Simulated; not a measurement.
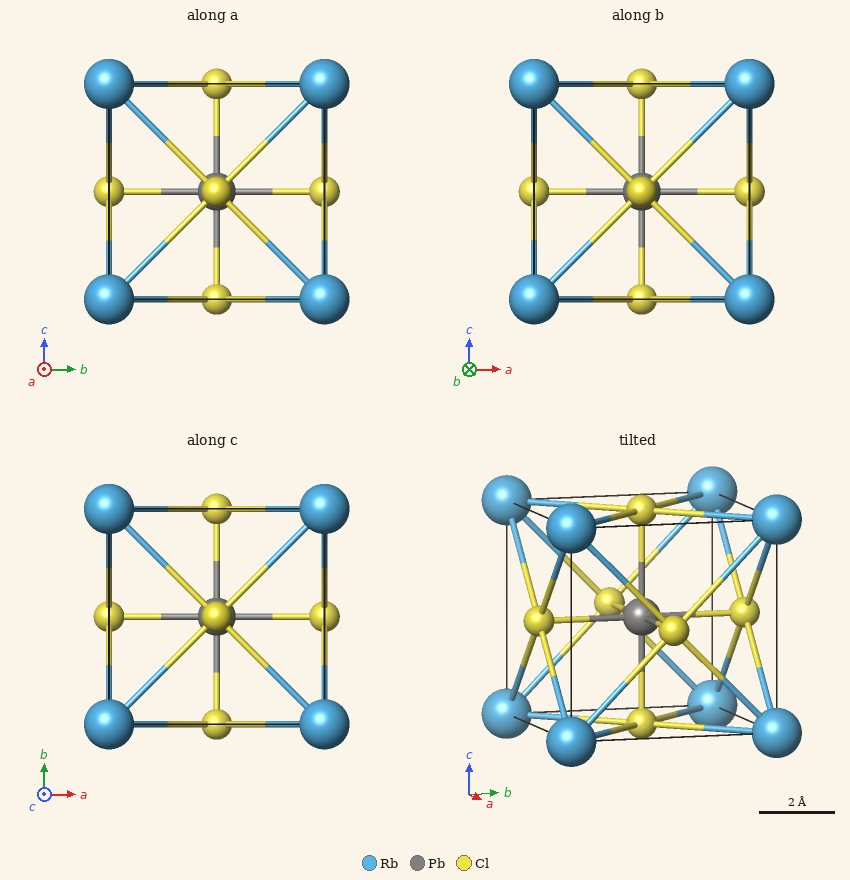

An orthographic ball-and-stick view of the structure, along the a axis, along the b axis, along the c axis and slightly off an axis. The parallelepiped is the conventional unit cell.

Lattice parameters: a = 5.7830 Å, b = 5.7830 Å, c = 5.7830 Å, α = 90.000°, β = 90.000°, γ = 90.000°.

Convert the drawing into a CIF with its space group and independent sites.

Answer.
```cif
data_structure
_symmetry_space_group_name_H-M 'P m -3 m'
_symmetry_Int_Tables_number 221
_cell_length_a 5.7830
_cell_length_b 5.7830
_cell_length_c 5.7830
_cell_angle_alpha 90.000
_cell_angle_beta 90.000
_cell_angle_gamma 90.000
_cell_volume 193.40
loop_
_atom_site_label
_atom_site_type_symbol
_atom_site_symmetry_multiplicity
_atom_site_Wyckoff_symbol
_atom_site_fract_x
_atom_site_fract_y
_atom_site_fract_z
_atom_site_occupancy
Rb1 Rb 1 a 0.0000 0.0000 0.0000 1
Pb1 Pb 1 b 0.5000 0.5000 0.5000 1
Cl1 Cl 3 c 0.5000 0.5000 0.0000 1
```

The cell started as a structure type filled with these elements by a generator (whether the compound takes this form wasn't checked). Earlier steps of the study may have refined or changed the cell and positions. It went into a calculation with the program.

Time and hardware: the PBE single point behind this (5 atoms in its input) took 17 s of wall time on one thread (processor not recorded). Command: `dft run input.yaml --threads 1 --pin off --max-ram 1228MiB --backend cpu --events-out ev --progress --plain --runs-dir out`. The program was a development build.
